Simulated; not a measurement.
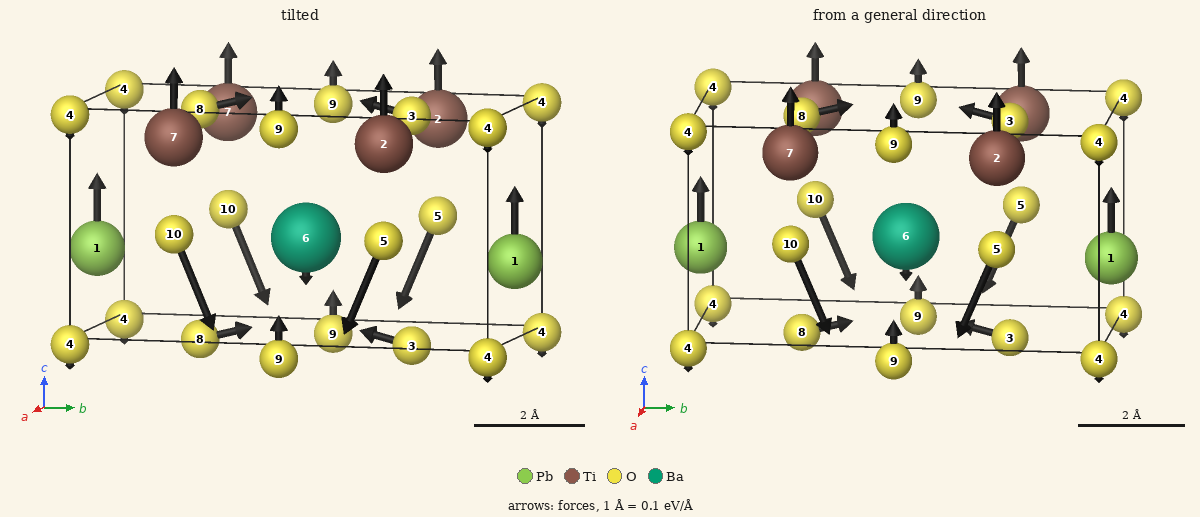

Shown here is a spheres-only view of the crystal, taken slightly off an axis and from a general direction. The frame is the simulation cell; atoms at its boundary are shown with their periodic copies. The arrows are the computed forces on the atoms.

System: BaTi$_{2}$PbO$_{6}$. Calculation details: DFT, PBE with spin-orbit coupling, plane waves, PAW; a kinetic-energy cutoff of 420 eV, a 6×4×6 mesh of k-points, no moments seeded, so the run stays non-magnetic, spinor wavefunctions.

> Are the atoms in equilibrium?

No. The atoms still feel forces of up to about 0.16 eV/Å, above a usual threshold of 0.01 to 0.03 eV/Å.

> Which atom feels the largest force?

O5 and O10, about 0.16 eV/Å.

It derives from a structure type filled with these elements by a generator (whether the compound takes this form wasn't checked). Earlier steps of the study may have refined or changed the cell and positions. The program was used for an electronic-structure calculation on it.

Cost: the run behind this (10 atoms in its input) took 13 s of wall time on one NVIDIA H100 GPU, with 2 threads of AMD EPYC 7R13 (Zen 3). The host was shared, and the program was a development build.
